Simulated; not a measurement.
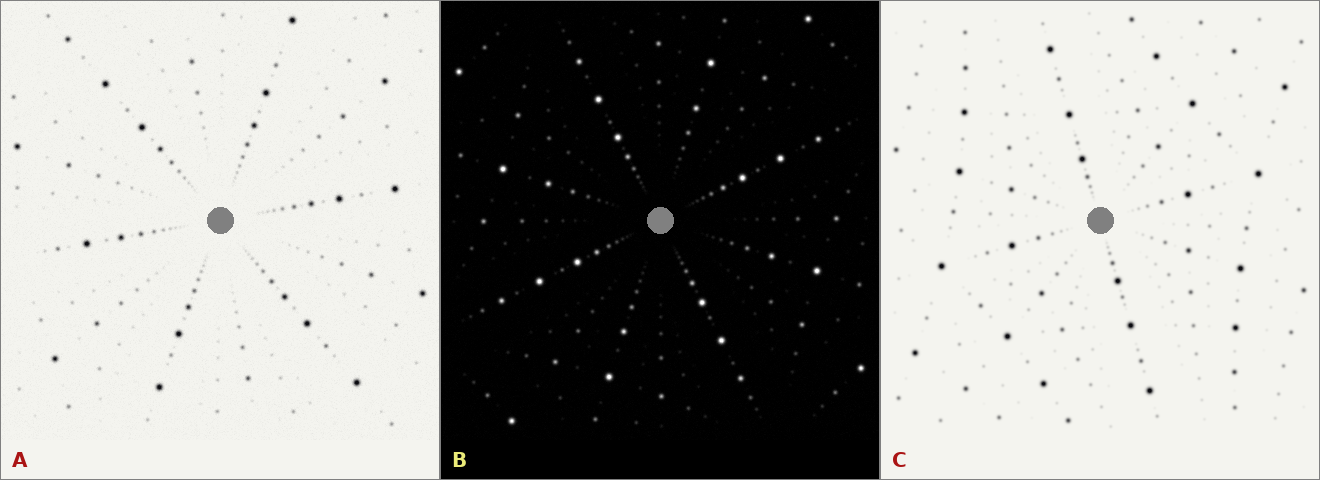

Simulated back-reflection Laue patterns (white X-rays, 0.45 to 2.2 Å, flat plate covering ±45° about the beam, kinematic intensities, seen from the source). Crystal: Lu, space group Fm-3m (No. 225), a = 4.91 Å. Structure: the input geometry of an electronic-structure calculation (not necessarily at equilibrium); the starting structure was generated, so it need not be a known form of this composition.

The directions [001], [110], [111] point towards the source, in some order. Which is which?

A: [111], symmetry 3m (a threefold axis with three mirror lines). B: [001], symmetry 4mm (a fourfold axis with mirror lines). C: [110], symmetry 2mm (a twofold axis with two mirror lines). The Laue class is m-3m.

Run time: the PBE single point behind this needed 0.95 s of wall time on 4 threads (processor not recorded). The program was a development build.
